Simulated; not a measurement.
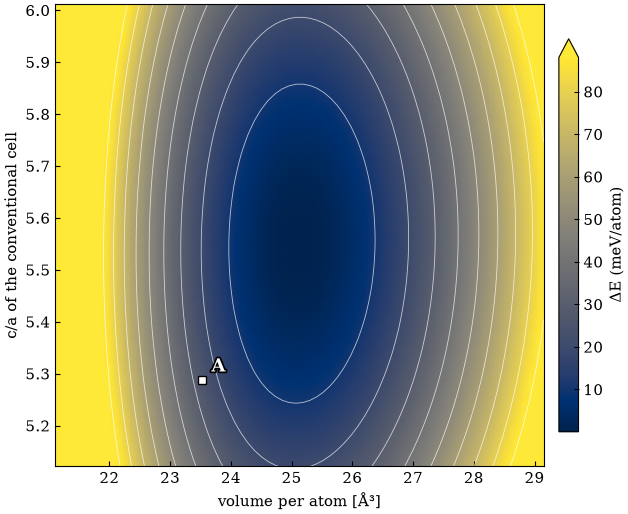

KLuS₂ (R-3m, No. 166; 4 atoms in the cell). The energy is mapped over volume and the cell's shape. Coordinates scanned: (1) volume per atom; (2) c/a of the conventional cell. Nothing is relaxed (fractional coordinates fixed). Grid: 11 × 11 points. Points are written as (first, second). Energies are in meV/atom, from the lowest grid point. All numbers below come from DFT PBE, scalar-relativistic, plane waves, PAW. Settings: cutoff 420 eV, k-mesh 9×9×9, gaussian smearing 0.05 eV, no spin polarisation.

In the figure: a smooth colour map with a few white contour lines, one colour for all values above the top of the scale, the point A. Between grid points the surface is interpolated.

> Which way does the force act at A, and how strong is it?

A, at (23.52 Å³, 5.288), is not a stationary point. The computed force is 26 meV/atom for each Å³ towards larger values of volume per atom and 51 meV/atom for each unit towards larger values of c/a of the conventional cell.

Cost: the run behind this (4 atoms in its input) needed 5.5 min of wall time on 4 threads of Intel Xeon Platinum 8488C (Sapphire Rapids). The command was `dft run input.yaml --threads 4 --pin off --max-ram 10240MiB --backend cpu --events-out ev --progress --plain --runs-dir out`. The host was shared, and the program was a development build.
